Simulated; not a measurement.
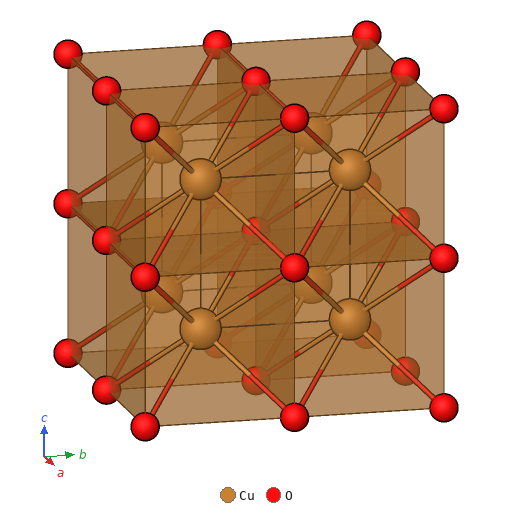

System: CuO, space group Pm-3m (No. 221) (cell built by us, not taken from a database). The picture shows the conventional cell.

Starting cell:
```
Cu O
1.0
     2.63683    0.00000    0.00000
     0.00000    2.63683    0.00000
     0.00000    0.00000    2.63683
Cu O
1 1
Direct
  0.00000 0.00000 0.00000
  0.50000 0.50000 0.50000
```

Computed with an electronic-structure code: periodic Kohn-Sham DFT of a crystal at fixed atoms, scaled to the stated factor times the given cell; pressure positive in compression. Level: PBE.

method frozen-core PAW; relativity scalar; k mesh 12×12×12; occupations Fermi–Dirac; smearing width 0.08 eV; wave cutoff 420 eV; PAW set soft_2.

V(given) is 9.17 Å³/atom.

What does the calculation give for the pressure against V/V(given)? The V/V(given) takes the values 0.941, 0.980, 1.000, 1.020, 1.060.

The pressure falls from 12.2 GPa at V/V(given) 0.941 to −8.7 GPa at 1.060, and changes sign near 1.000. The volume at zero pressure from a fit of the pressures is 9.17 Å³/atom. The bulk modulus from that fit is 173 GPa.

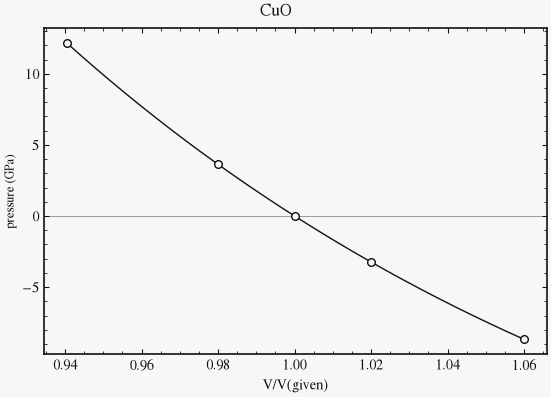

Run times: 5 timed runs behind this (inputs of 2 atoms) took 2.4 to 12 s of wall time each (median 2.8 s), on one thread of Arm Neoverse V2. Launch command: `dft run input.yaml --threads 1 --pin off --max-ram 2048MiB --backend cpu --events-out ev --progress --plain --runs-dir out`. The hosts were shared, and the program was a development build.
